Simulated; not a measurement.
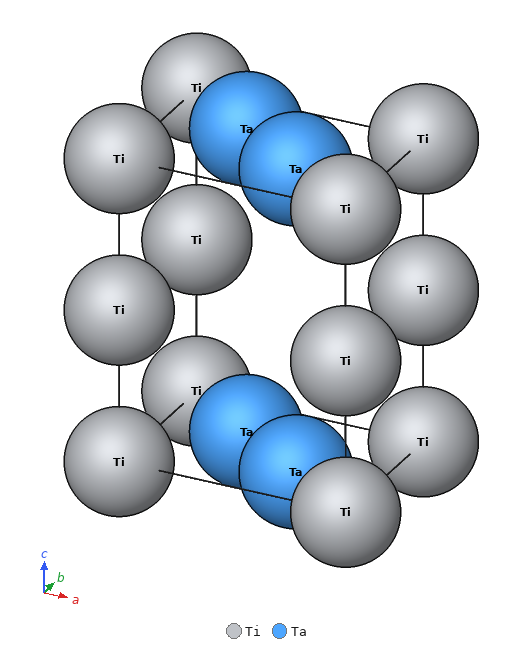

This spheres-only model is shown slightly off an axis. Thin lines show the simulation cell, with boundary atoms drawn in all their periodic places.

```yaml
crystal:
  lattice:
    - [4.70357, 0.00000, 0.00000]
    - [-2.35179, 4.07342, 0.00000]
    - [0.00000, 0.00000, 4.63209]
  atoms:
    - { symbol: Ti, position: [0.00000, 0.00000, 0.00000] }
    - { symbol: Ti, position: [0.00000, 0.00000, 0.50000] }
    - { symbol: Ta, position: [0.33333, 0.66667, 0.00000] }
    - { symbol: Ta, position: [0.66667, 0.33333, 0.00000] }
```

The numbers come from an electronic-structure code, DFT PBE, scalar-relativistic, plane waves, PAW, using a cutoff energy of 420 eV, 12×12×10 k-points, Gaussian smearing of 0.1 eV, no spin polarisation.

Question: Predict the Bader charges.

Answer: Ta -0.44 e; Ti +0.11 to +0.77 e.

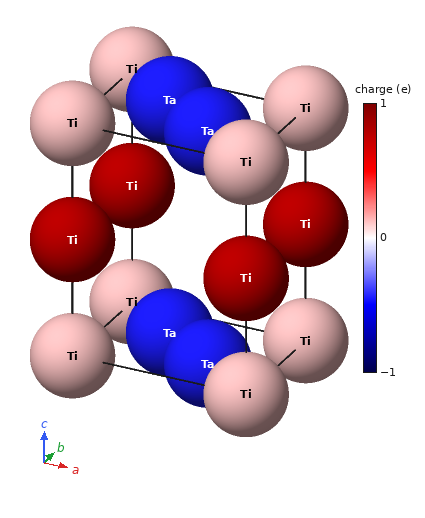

The atoms coloured by those charges.

It derives from a random cell made by a generator, so it need not be a real form of the compound. Earlier steps of the study may have refined or changed the cell and positions. The program was used for an electronic-structure calculation on it.

Cost: the PBE single point behind this (4 atoms in its input) took 1.8 min of wall time on one thread of Arm Neoverse V1, with a peak memory of 0.62 GiB. Command: `dft run input.yaml --threads 1 --pin off --max-ram 2560MiB --backend cpu --events-out ev --progress --plain --runs-dir out`. The host was shared with other jobs. The program was a development build.
